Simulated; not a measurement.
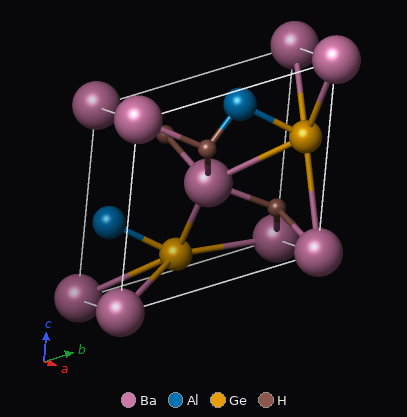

The image is a ball-and-stick drawing of a crystal, viewed slightly off an axis. One cell (the run's own, in a reduced setting) is outlined, and atoms on its boundary appear in each equivalent place.

```xyz
8
Lattice="-2.2606 3.9453 0.1247 2.1360 3.7005 -5.0466 -4.3037 -0.0472 -5.0938" Properties=species:S:1:pos:R:3 pbc="T T T"
Ba   -2.2326    3.9237    0.0726
Ba   -2.0835    3.8080   -4.9754
Al   -2.2009    1.3116   -2.3210
Al   -4.3618    5.1531   -7.3422
Ge   -0.1609    2.5886   -2.7448
Ge   -2.1862    6.2849   -7.7459
H    -4.4005    5.0869   -5.5695
H    -0.0304    4.9737   -5.6199
```

All computed values are from the program, DFT, PAW plane waves, r2SCAN. Settings: a 500 eV plane-wave basis, k-points about 0.35 Å⁻¹ apart, Methfessel-Paxton smearing of 0.011 eV, no spin polarisation.

What net charge does each kind of atom have (Bader)?

Answer. Ba +1.29 e; Al +1.57 to +1.71 e; Ge -2.16 to -2.08 e; H -0.81 e.

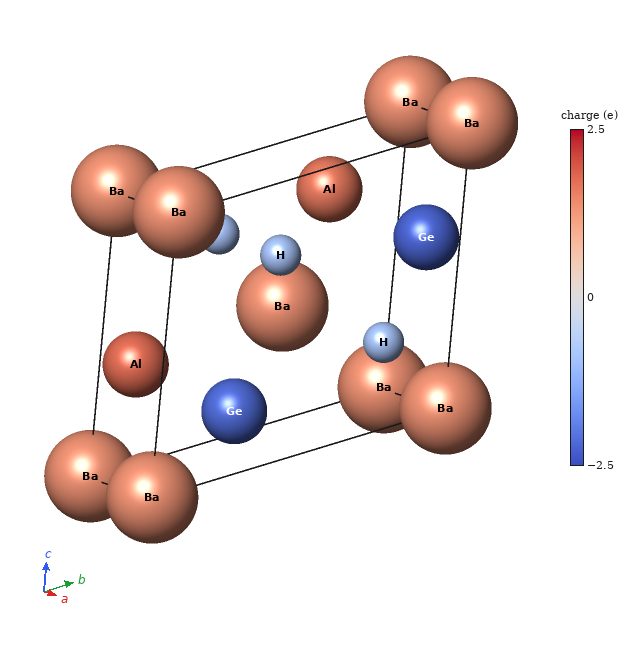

The atoms coloured by those charges.

Where the cell comes from: a generated cell, made by putting these elements into a known structure type (the compound may or may not exist in this form), with the atoms shaken. No relaxation was applied. The program was used for an electronic-structure calculation on it.

At this level of theory the cell isn't at rest (forces up to 1.4 eV/Å), so its distances can differ from those at equilibrium, the more so the softer the solid.

Time and hardware: the run behind this (8 atoms in its input) needed 2.1 min of wall time on one thread (processor not recorded). The program was a development build.
